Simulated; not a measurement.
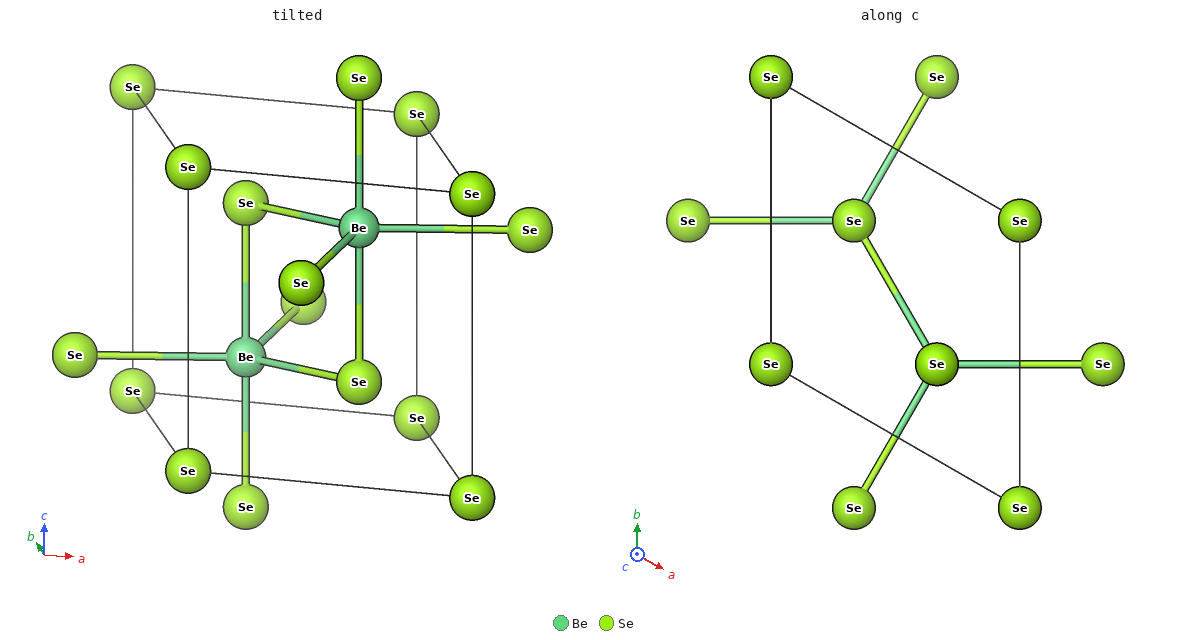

Ball-and-stick drawing of the structure, looking slightly off an axis and along the c axis. The edges of the conventional unit cell are marked. Some atoms of the next cells are drawn as well. Cell: a = 4.58 Å, b = 4.58 Å, c = 4.80 Å, α = 90.00°, β = 90.00°, γ = 120.00°.

Starting structure: a structure type filled with these elements by a generator (whether the compound takes this form wasn't checked). Earlier steps of the study, as a rule a relaxation of our own, may have changed the cell and positions, so they can lie some per cent off the listed ones. A calculation with the program used it as input.

### State composition, symmetry and coordination.

It has the composition Be2Se3. Space group P-3m1 (No. 164), lattice primitive hexagonal. Counting shared atoms by their share gives 2 Be, 3 Se, or 5 atoms. Counting atoms within bonding range gives coordination numbers of Be 5 and Se 0 to 5 (mean 3.3).

Setup: DFT PBE, scalar-relativistic, plane waves, PAW; a 420 eV plane-wave basis, a 12×12×8 k-point grid, Gaussian smearing of 0.1 eV, no spin polarisation.

### Predict the gap.

No gap: in this calculation bands cross the Fermi level.

### List the Bader charges.

Be +1.40 e; Se -1.19 to -0.42 e.

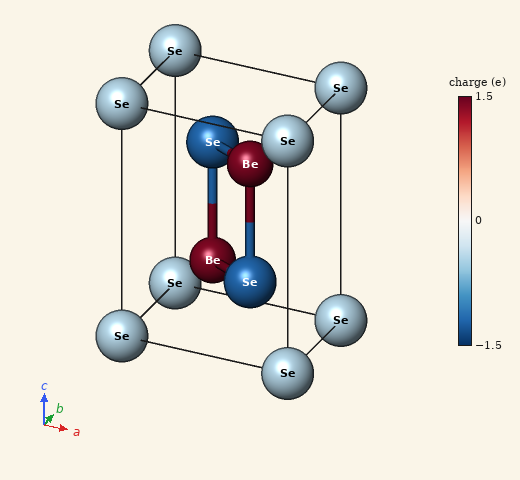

The atoms coloured by those charges. The run's cell of 5 atoms is drawn.

### Is the structure in equilibrium?

Yes. All forces vanish to within 0.01 eV/Å. The pressure is 0.0 GPa, close to zero.

Run time: the PBE single point behind this (5 atoms in its input) took 3.2 min (wall time) on one thread of AMD EPYC (Zen 3), with a peak memory of 0.74 GiB. The command was `dft run input.yaml --threads 1 --pin off --max-ram 2560MiB --backend cpu --events-out ev --progress --plain --runs-dir out`. The host was shared, so the time is rough. The program was a development build.
